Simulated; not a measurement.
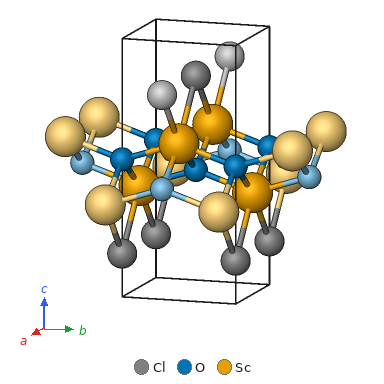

The crystal in a ball-and-stick representation, seen slightly off an axis. The edges of the conventional unit cell are marked. Atoms just outside the outline that bond to atoms inside are added, in fainter colours. Cell: a = 3.47 Å, b = 3.86 Å, c = 8.50 Å, α = 90.00°, β = 90.00°, γ = 90.00°.

What is drawn is a generated cell, made by putting these elements into a known structure type (the compound may or may not exist in this form); it hasn't been relaxed. A calculation with the program used it as input.

### What is this?

It has the composition ScClO. Its lattice is primitive orthorhombic, its space group Pmmn (No. 59). It has 6 atoms to the cell (2 Sc, 2 Cl, 2 O). The Cl atoms are each bonded to two Sc in a bent arrangement at about 2.6 Å. The neighbours of O are four Sc at about 2.0 to 2.1 Å. Sc is coordinated by four O and two Cl (about 2.0 to 2.1 Å to O, 2.6 Å to Cl). The contacts within bonding distance build ScClO layers parallel to (001).

Method: DFT, PAW plane waves, r2SCAN; E_cut = 500 eV, a 7×7×3 k-point grid, Gaussian smearing of 0.01 eV, no spin polarisation.

### Classify it as metallic or gapped, with the value.

An insulator at this level, with a gap of 4.10 eV on the k-mesh.

### How charged are the atoms, by the Bader scheme?

Sc +2.07 e; Cl -0.71 e; O -1.36 e.

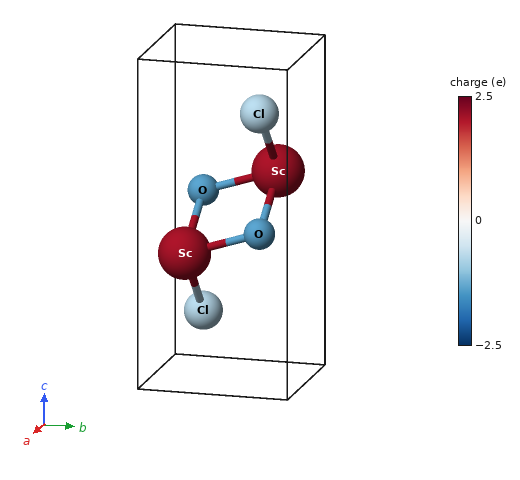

The atoms coloured by those charges. The run's cell of 6 atoms is drawn, so axes and origin can differ from the first picture.

### Is this the relaxed geometry?

No. The largest force is 1.77 eV/Å, on Sc. The pressure is 1.8 GPa. The stress isn't hydrostatic: its largest component is 6.4 GPa in size.

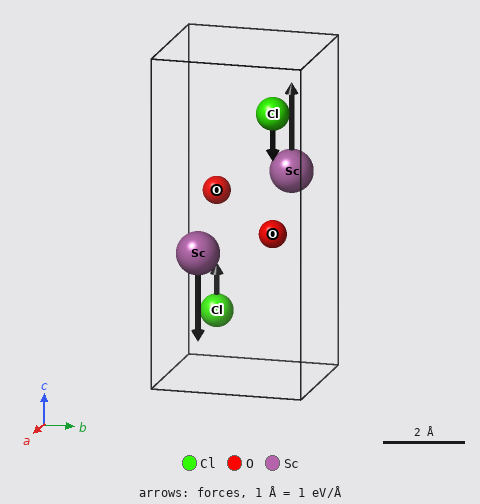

The forces as arrows. The run's cell of 6 atoms is drawn, so axes and origin can differ from the first picture.

Cost: the run behind this (6 atoms in its input) took 75 s of wall time on one thread (processor not recorded). The program was a development build.
